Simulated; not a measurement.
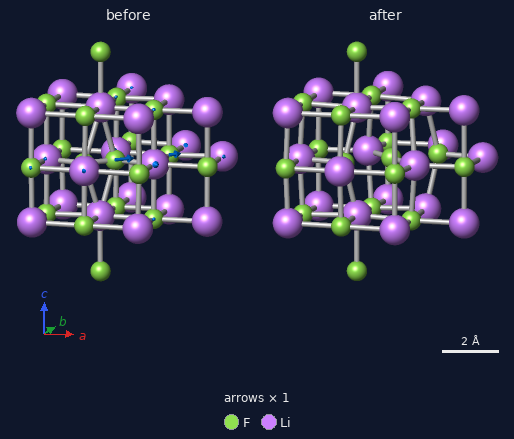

The structure of a defect cell of composition F₃₃Li₃₂ before (left) and after (right) a relaxation, at one scale. The blue arrows give the displacements, at their true length.

A ball-and-stick model of the atoms within 4.2 Å of the atom that moves most (axes of the cell of the calculation (origin shifted)), seen slightly off an axis.

Theory: DFT, PBEsol, PAW, plane waves. Set-up: plane-wave cutoff 420 eV; k-point mesh 1 × 1 × 1; mesh shifted by (0.25, 0.25, 0.25); collinear spin; atoms relaxed in a fixed cell; force threshold 0.03 eV/Å; at most 80 steps.

Q: Summarise the run.

A: The largest move is that of an F atom, 0.80 Å along [1 1 0]. Largest moves by element: F 0.80 Å, Li 0.36 Å. The cell doesn't change. Some distances before and after: F–F 1.255 → 1.931 Å, F–Li 1.982 → 2.602 Å, F–Li 2.012 → 2.602 Å, F–Li 2.055 → 2.425 Å. Near contacts open, among them: F–F (1.25 → 1.93 Å), F–Li (1.98 → 2.60 Å). Among the angles between lasting bonds that change: Li–F–Li 119.5° → 179.8°, F–Li–F 166.4° → 127.9°, F–Li–F 163.9° → 127.9°. After 7 accepted moves (8 points after the start) the energy has fallen by 7.264 eV per cell of the calculation. The largest force component goes from 24 to 0.012 eV/Å. The line search rejected the trial step at point 6 of the run, counted from 0.

Limits of the set-up: the periodic images lie only 8.0 Å apart, so the values are limited by the cell's size.

The PBEsol relaxation behind this (65 atoms in its input) took 68 s of wall time on 7 threads of Arm Neoverse V2. Command: `dft run in.yaml --threads 7 --pin off --max-ram 13300MiB --runs-dir r --events-out ev --progress --plain`. The host was shared, so the time is rough. The program was a development build.
